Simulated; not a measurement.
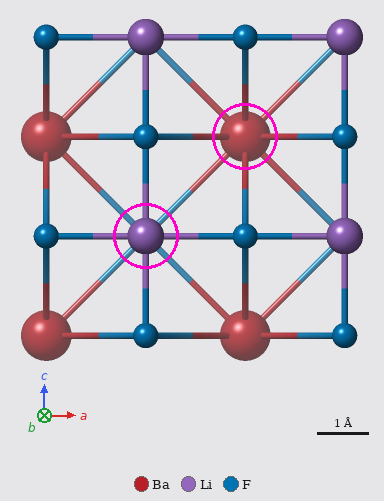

Perfect BaLiF3. Style: ball-and-stick. Shown: the atoms within 4.6 Å of one point, in a slice 5.0 Å thick across the line of sight, along the b axis.

The calculation used DFT, PBEsol, PAW, plane waves. (plane-wave cutoff 420 eV; k-point mesh 1 × 1 × 1; mesh shifted by (0.25, 0.25, 0.25); collinear spin) Fermi-Dirac smearing of 0.01 eV. The axes drawn are those of the host's conventional cell.

A barium atom is replaced by magnesium and a lithium atom is replaced by barium, the two sites 3.4 Å apart at the ringed places, in charge state 0. The supercell has 40 sites, and the atoms are relaxed at the host's cell.

Question: Predict the relaxed surroundings of the defect.

Answer: In the host the Ba atom has 12 F at 2.80 Å; the Mg atom ends with 4 F at 1.99 to 2.16 Å. In the host the Li atom has 6 F at 1.98 Å; the Ba atom ends with 6 F at 2.30 to 2.58 Å. Of the host's atoms, a fluorine atom moves furthest from its site, by 0.91 Å. The Mg atom itself moves 0.90 Å from where it was put. The Ba atom itself moves 0.78 Å from where it was put. The cell's net moment is 1.00 μB.

The relaxed defect, seen from the same direction:

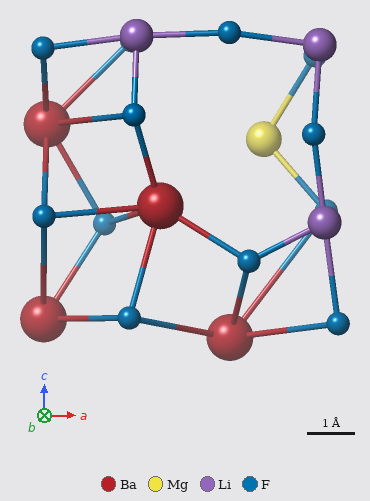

Limits of the set-up: the periodic images lie only 7.9 Å apart, so the values are limited by the cell's size.

Cost: the PBEsol relaxation behind this (40 atoms in its input) took 30 s of wall time on 8 threads of AMD EPYC 9R45. Command: `dft run in.yaml --threads 8 --pin off --max-ram 13300MiB --runs-dir r --events-out ev --progress --plain`. The machine was shared with other jobs. The program was a development build.
